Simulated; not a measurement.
**LiNbO: density, localisation and related maps**

Input file:

```
crystal:
  lattice:
    - [2.9105994189, 0.0, 0.0]
    - [0.0, 2.9105994189, 0.0]
    - [0.0, 0.0, 4.1075108446]
  atoms:
    - { symbol: Li, position: [0.5, 0.5, 0.5] }
    - { symbol: Nb, position: [0.0, 0.0, 0.0] }
    - { symbol: O, position: [0.0, 0.0, 0.5] }
basis:
  ecutwfc: 420
kpoints:
  mp_grid: { grid: [16, 16, 12] }
hamiltonian:
  xc: pbe
scf:
  occupations: { method: gaussian, width: 0.1 }
output:
  forces: true
  stress: true
  eigenvalues: true
  write_density: true
  write_potential: true
  elf: true
  volumetric_format: npy
relax:
  adjacent_minimum: "off"
  f_tol: 0.01
  max_steps: 80
  cell: { stress_tol: 0.05 }
```

Command:

```sh
dft run input.yaml --threads 1 --pin off --max-ram 2560MiB --backend cpu --events-out ev --progress --plain --runs-dir out
```

Below, planes, directions and counts refer to the conventional cell (a = 2.92 Å, b = 2.92 Å, c = 4.10 Å, α = 90.00°, β = 90.00°, γ = 90.00°).

The fields are those of the run's last geometry, not of the input's.

Space group P4/mmm; a structure generated by program, which may or may not match a known phase.

Method: DFT PBE, scalar-relativistic, plane waves, PAW.

In a PAW calculation such maps are meaningful between the atoms, not at the nuclei.

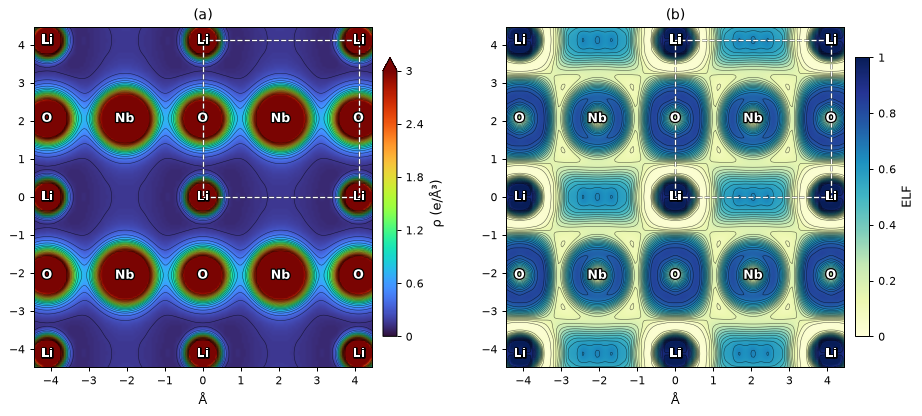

Figure 1. (a) valence electron density; (b) ELF on the (11̄0) plane of the conventional cell.

**Interpret the plot.**

The section cuts through Li, Nb and O sites. Nb–O (2.05 Å): ρ at the midpoint is about 0.73 e/Å³; the ELF peaks at about 0.85 in the valence shell of O, 0.6 Å from its nucleus, and drops to about 0.15 between the two atoms; no localised pair shows between them. Li–O (2.06 Å): ρ at the midpoint is about 0.28 e/Å³; the ELF peaks at about 0.80 in the valence shell of O, 0.6 Å from its nucleus, and is about 0.45 at the midpoint. Between the atoms the lowest density in this plane is 0.1 e/Å³. The features right at Li and Nb lie inside the PAW spheres, where the map follows smoothed inner orbitals and isn't to be read closely.

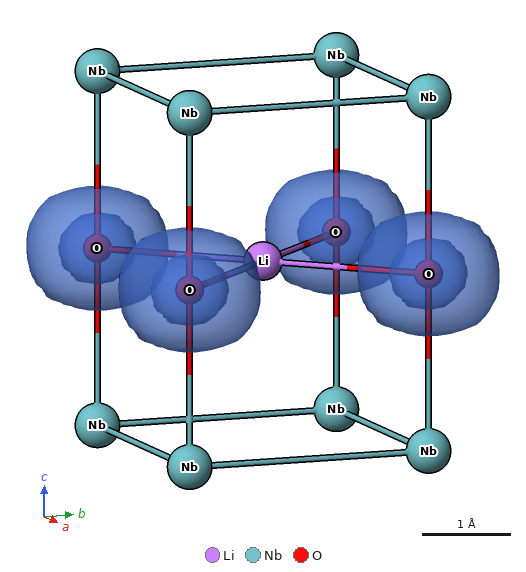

Figure 2. Isosurface of the ELF at 0.75 (blue), seen slightly off an axis. Only the valence region is drawn (cores and ρ < 0.01 e/Å³ removed). Sticks mark near contacts.

**Describe the localisation domains.**

The surface consists of one region wrapped around O (its valence shell), counted in one cell of 3 atoms. Regions shared between cells count once.

**Does the calculation make it a metal, or give it a gap?**

It has no gap at the Fermi level in this calculation; for some compounds with open d or f shells that is a failure of the functional, or of the magnetic order tried, and not a property.

Timing: the PBE cell relaxation behind this (3 atoms in its input) needed 72 s (wall time) on one thread of Intel Xeon Platinum 8259CL (Skylake/Cascade Lake), with a peak memory of 0.53 GiB. The host was shared, and the program was a development build.
